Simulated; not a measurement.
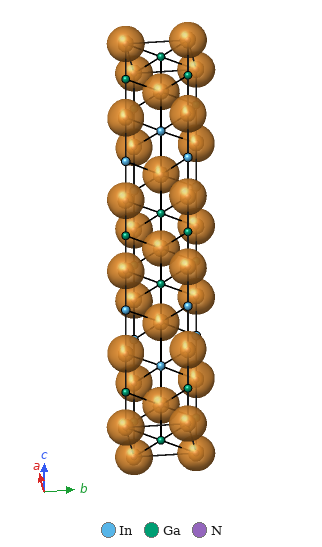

Figure. In2Ga3N5. Isosurface of the ELF at 0.65 (orange), seen at an oblique angle. Core shells and regions of very low density are left out. Sticks mark near contacts.

Space group I4/mmm; a structure generated by program, which may or may not match a known phase.

Level of theory: DFT PBE, scalar-relativistic, plane waves, PAW.

In a PAW calculation such maps are meaningful between the atoms, not at the nuclei.

Question: Identify the bonds, lone pairs and shells in this picture.

Answer: The ELF exceeds this value in ten regions wrapped around N (the valence shell of each), counted in one cell of 20 atoms. Any copies at cell faces, edges or corners count once.

Values along some short contacts:
Ga–N (2.02 Å): the ELF peaks at about 0.85 in the valence shell of N, 0.7 Å from its nucleus, and is about 0.45 at the midpoint. In–N (2.25 Å): the ELF peaks at about 0.80 in the valence shell of N, 0.6 Å from its nucleus, and is about 0.20 at the midpoint: no localised pair shows between them.

Timing: the PBE single point behind this (10 atoms in its input) took 4.5 min of wall time on 4 threads of Arm Neoverse V1, with a peak memory of 4.2 GiB. The host was shared with other jobs. The program was a development build.
